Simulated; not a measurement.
System: fluorite-type SnO₂, space group Fm-3m, 3 atoms in the primitive cell, relaxed with r2SCAN.

Space group Fm-3m (No. 225). a = 5.067 Å, b = 5.067 Å, c = 5.067 Å, α = 90.00°, β = 90.00°, γ = 90.00°
```tsv
atom	site	symmetry	x	y	z
Sn	4a	m-3m	0.0000	0.0000	0.0000
O	8c	-43m	0.2500	0.7500	0.7500
```

Level of theory: PBE, built-in PAW set, no spin polarisation, no spin-orbit coupling, 8×8×8 k mesh, 420 eV cutoff, Fermi-Dirac smearing of 0.02 eV.

What will the band structure look like? The path is Γ–X–U|K–Γ–L–W–X.

A semiconductor. The gap along this path is 0.29 eV and indirect, from the valence-band top at W to the conduction-band bottom at Γ; the smallest direct gap is 1.68 eV, at Γ. The top valence level at W is a single band, not degenerate (spin aside).

LDA, GGA and most meta-GGA functionals understate gaps. The cell is at 9 GPa in this functional. The usual form of SnO2 is rutile.

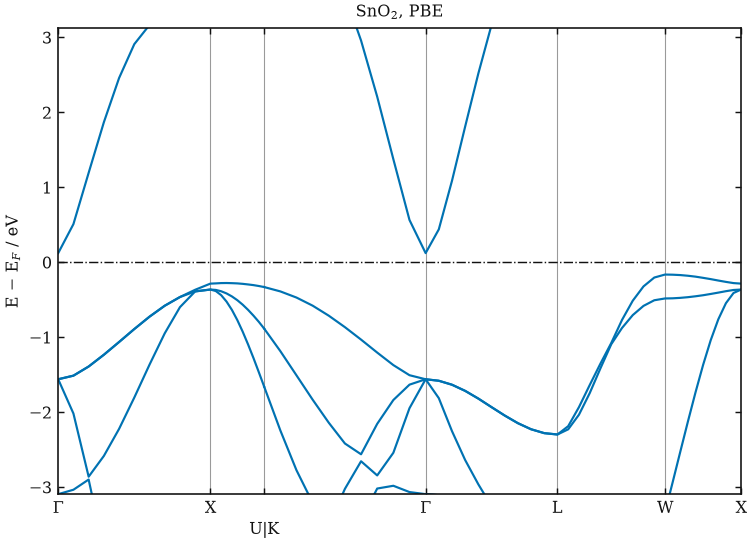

Band structure. Energies are counted from the Fermi level.

The PBE band structure behind this (3 atoms in its input) needed 1 s of wall time on 2 threads of Arm Neoverse V1, with a peak memory of 0.28 GiB. The host was shared with other jobs. The program was a development build.
